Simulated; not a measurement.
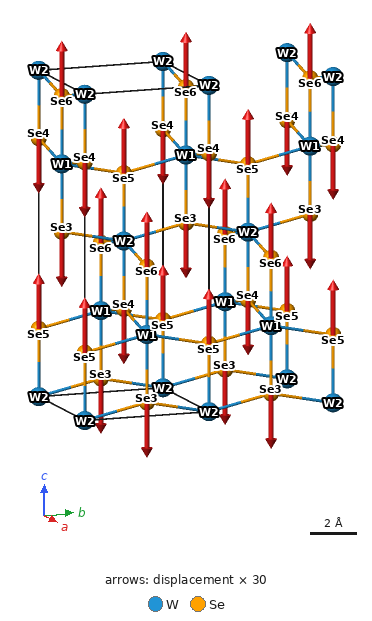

A relaxation of a crystal of WSe$_{2}$ (built on the anatase type). The starting structure is drawn; red arrows show the displacements (the part carried along by the change of the cell is left out), magnified 30 times.

Style: ball-and-stick. Shown: the conventional cell (2 times the calculation's cell), repeated 1 × 2 × 1 with one cell outlined, slightly off an axis. Lengths and directions refer to the drawn axes.

Method: DFT, PBE, plane waves, PAW.

The input:
```yaml
crystal:
  lattice:
    - [-2.90912991, 2.90912991, 7.3019160741]
    - [2.90912991, -2.90912991, 7.3019160741]
    - [2.90912991, 2.90912991, -7.3019160741]
  atoms:
    - { symbol: W, position: [0.75, 0.25, 0.5] }
    - { symbol: W, position: [0.0, 0.0, 0.0] }
    - { symbol: Se, position: [0.542, 0.042, 0.5] }
    - { symbol: Se, position: [0.792, 0.792, 0.0] }
    - { symbol: Se, position: [0.208, 0.208, 0.0] }
    - { symbol: Se, position: [0.958, 0.458, 0.5] }
kpoints:
  mp_grid: { grid: [6, 6, 6] }
hamiltonian:
  xc: pbe
scf:
  occupations: { method: fermi_dirac, width: 0.02 }
relax:
  f_tol: 0.005
  cell: {}
output:
  write_density: true
  write_potential: true
  elf: true
  volumetric_format: npy
```

Command:
```bash
dft run input.yaml --threads 2 --pin off --max-ram 20275MiB --backend cpu --events-out ev --progress --plain --runs-dir out
```

### Atoms of which element are displaced furthest, and by how much?

Selenium: up to 0.083 Å, against 0.000 Å for tungsten.

### What did the optimiser do to the structure, and how much energy did it gain?

The largest moves relative to the cell, 0.083 Å, are those of Se3, Se4, Se5 and Se6. Se6 goes along +c. W stays in place. The volume changes by −40.5 %, with a = b 5.818 → 5.003 Å (−14.0 %), c 14.604 → 11.753 Å (−19.5 %). Some distances before and after: W1–Se3 3.038 → 2.527 Å, Se3–Se5 3.787 → 3.277 Å, W1–Se4 2.973 → 2.535 Å. Bond angles that change, for instance: W2–Se6–W2 156.2° → 161.3°, Se3–W2–Se3 156.2° → 161.3°, W1–Se6–W2 101.9° → 99.3°. The space group stays I4_1/amd (No. 141). The energy falls by 1274 meV per atom in 10 accepted moves (12 points after the start). The largest force component goes from 1.4 to 0.00047 eV/Å. Pressure: −15.32 GPa at the start and −0.01 GPa at the end. The line search rejected the trial step at point 8 of the run, counted from 0. The SCF was repeated once at an unchanged geometry on a basis and grid sized afresh for the cell, which shifted the energy by 0.8 meV per atom at most.

Time and hardware: the PBE relaxation behind this (6 atoms in its input) needed 1.8 min of wall time on 2 threads of AMD EPYC 7R13 (Zen 3), with a peak memory of 1 GiB. The host was shared, so the time is rough. The program was a development build.
